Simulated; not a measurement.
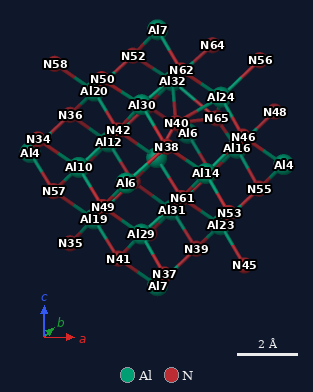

Starting structure of a defect cell of composition Al₃₂N₃₃ (cell charge −3). Style: ball-and-stick. Shown: the atoms within 5.0 Å of the atom that moves most (axes of the cell of the calculation (origin shifted)), slightly off an axis.

Method: DFT, PBEsol, PAW, plane waves.

Set-up: plane-wave cutoff 420 eV; k-point mesh 1 × 1 × 1; mesh shifted by (0.25, 0.25, 0.25); no spin polarisation; atoms relaxed in a fixed cell; force threshold 0.03 eV/Å; at most 80 steps.

```
CELL_PARAMETERS angstrom
8.75544 0.00000 0.00000
0.00000 8.75544 0.00000
0.00000 0.00000 8.75544
ATOMIC_POSITIONS crystal
Al 0.00260 0.00072 0.99823
Al 0.99830 0.00208 0.50062
Al 0.99871 0.50024 0.00084
Al 0.99926 0.49892 0.49735
Al 0.49927 0.99757 0.00066
Al 0.49904 0.00073 0.49876
Al 0.50067 0.50387 0.99985
Al 0.49772 0.50124 0.50084
Al 0.25067 0.24444 0.00238
Al 0.25218 0.24816 0.50003
Al 0.24794 0.74465 0.00066
Al 0.24845 0.74759 0.50184
Al 0.74936 0.24875 0.00099
Al 0.75247 0.25237 0.49928
Al 0.75100 0.74844 0.99958
Al 0.75332 0.75276 0.50042
Al 0.24612 0.00251 0.25317
Al 0.24300 0.00091 0.75306
Al 0.25102 0.49971 0.24953
Al 0.25253 0.49957 0.74916
Al 0.75678 0.00081 0.24925
Al 0.74969 0.99916 0.75021
Al 0.75037 0.50182 0.25024
Al 0.75145 0.50357 0.74848
Al 0.99706 0.25029 0.24794
Al 0.00040 0.25383 0.74788
Al 0.99846 0.74868 0.24825
Al 0.00051 0.75092 0.75222
Al 0.49805 0.25205 0.25014
Al 0.49902 0.25110 0.75620
Al 0.49869 0.74995 0.24776
Al 0.50080 0.74781 0.75236
N 0.12581 0.13076 0.12308
N 0.12153 0.12250 0.62743
N 0.12639 0.62684 0.12399
N 0.12589 0.62821 0.62574
N 0.61922 0.12604 0.12260
N 0.62783 0.12328 0.62285
N 0.62459 0.62155 0.12740
N 0.55890 0.56313 0.62626
N 0.37633 0.37947 0.12408
N 0.37544 0.37560 0.62564
N 0.37914 0.87289 0.12666
N 0.37171 0.87409 0.62405
N 0.87411 0.37747 0.12135
N 0.86919 0.37448 0.62504
N 0.87052 0.87431 0.12862
N 0.87188 0.87725 0.62552
N 0.37618 0.12377 0.37579
N 0.37245 0.12464 0.87443
N 0.37299 0.62854 0.37646
N 0.37530 0.62215 0.86986
N 0.87297 0.12524 0.37512
N 0.87354 0.12500 0.86669
N 0.87193 0.62616 0.37286
N 0.87428 0.62405 0.87503
N 0.12345 0.36985 0.37762
N 0.12647 0.37498 0.87428
N 0.12297 0.87084 0.37550
N 0.12965 0.87467 0.87442
N 0.62774 0.37316 0.37420
N 0.62652 0.37147 0.87259
N 0.62223 0.87562 0.37320
N 0.62643 0.87838 0.87274
N 0.68750 0.69200 0.62628
```

> Where does the relaxation end?

Al8 moves most: 0.33 Å roughly along [−1 −1 −1]. Largest moves by element: Al 0.33 Å, N 0.17 Å. The cell doesn't change. Near-neighbour distances that change, for instance: Al8–N40 1.337 → 1.785 Å, Al16–N65 1.353 → 1.775 Å, Al24–N40 2.064 → 1.919 Å, N40–N65 1.594 → 1.483 Å. Bond angles that change, for instance: N55–Al16–N65 119.1° → 108.9°, Al8–N42–Al10 109.2° → 99.1°, Al8–N51–Al19 107.9° → 98.9°. Over 8 geometry steps the energy falls by 11.201 eV per cell of the calculation. Largest force component: 26 eV/Å at the start, 0.0056 eV/Å at the end.

After the run, drawn alike:

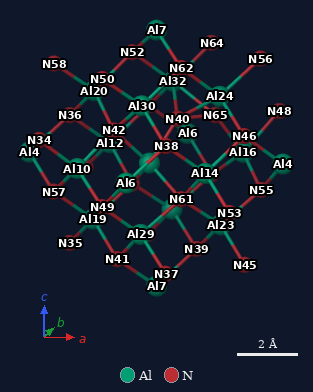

Limits of the set-up: the cell is charged, on a uniform background, and energies carry no finite-size correction.

The PBEsol relaxation behind this (65 atoms in its input) took 39 s of wall time on 7 threads of Arm Neoverse V2. The command was `dft run in.yaml --threads 7 --pin off --max-ram 13300MiB --runs-dir r --events-out ev --progress --plain`. The host was shared, and the program was a development build.
